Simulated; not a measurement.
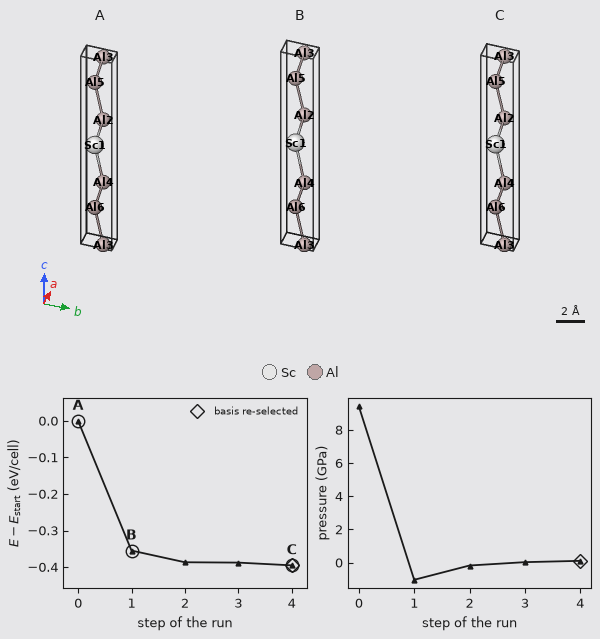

Frames of a relaxation of solid ScAl5 (a generated structure, set up in P-6m2) (coarse preliminary run), marked on the history of the run. A ball-and-stick model of the cell of the calculation, seen from a free direction.

Method: DFT PBE, scalar-relativistic, plane waves, PAW. Set-up: plane-wave cutoff 420 eV; k-point mesh 6 × 6 × 2; occupations gaussian; smearing width 0.1 eV; no spin polarisation; cell and atoms relaxed; force threshold 0.04 eV/Å; at most 70 steps.

> Describe the path.

The energy falls by 0.395 eV per cell of the calculation in 3 accepted moves (4 points after the start). The largest force component goes from 0.67 to 0.0039 eV/Å. The pressure goes from 9.41 to 0.11 GPa. At 1 point the geometry stayed and the basis and grid were re-selected for the new cell (energy shift of 7.5 meV per cell of the calculation at most each time). The largest moves relative to the cell, 0.089 Å, are those of Al2 and Al4. Al4 goes along −c. Sc stays in place. The volume changes by +11.3 %, with a = b 2.819 → 2.967 Å (+5.3 %), c 14.031 → 14.092 Å (+0.4 %). Near-neighbour distances that change, for instance: Sc1–Sc1 2.819 → 2.967 Å, Al2–Al2 2.819 → 2.967 Å, Sc1–Al2 2.849 → 2.979 Å, Al3–Al5 2.849 → 2.907 Å. The space group stays P-6m2 (No. 187). Energy changes below include the shifts from bases selected anew. From step 0 to 1: Al atoms move most (0.14 Å), volume +12.5 %, energy −0.355 eV per cell of the calculation. From step 1 to 4: Al atoms move most (0.05 Å), volume −1.1 %, energy −40.5 meV per cell of the calculation.

```
step  E − E(0), meV/atom  largest force component, eV/Å  pressure, GPa  volume, Å³/atom                      note
   0                0.00                         0.6688           9.41           16.093                          
   1              -59.13                         0.2572          -1.03           18.107                          
   2              -64.47                         0.0522          -0.17           17.941                          
   3              -64.62                         0.0035           0.03           17.904                          
   4              -65.88                         0.0039           0.11           17.904  same geometry, new basis
```

Limits of the set-up: the k-point mesh may be coarse for a cell with partly filled bands.

Run time: the PBE cell relaxation behind this (6 atoms in its input) took 28 s on one thread of AMD EPYC (Zen 3), with a peak memory of 0.36 GiB. Command: `dft run input.yaml --threads 1 --pin off --max-ram 2560MiB --backend cpu --events-out ev --progress --plain --runs-dir out`. The host was shared with other jobs. The program was a development build.
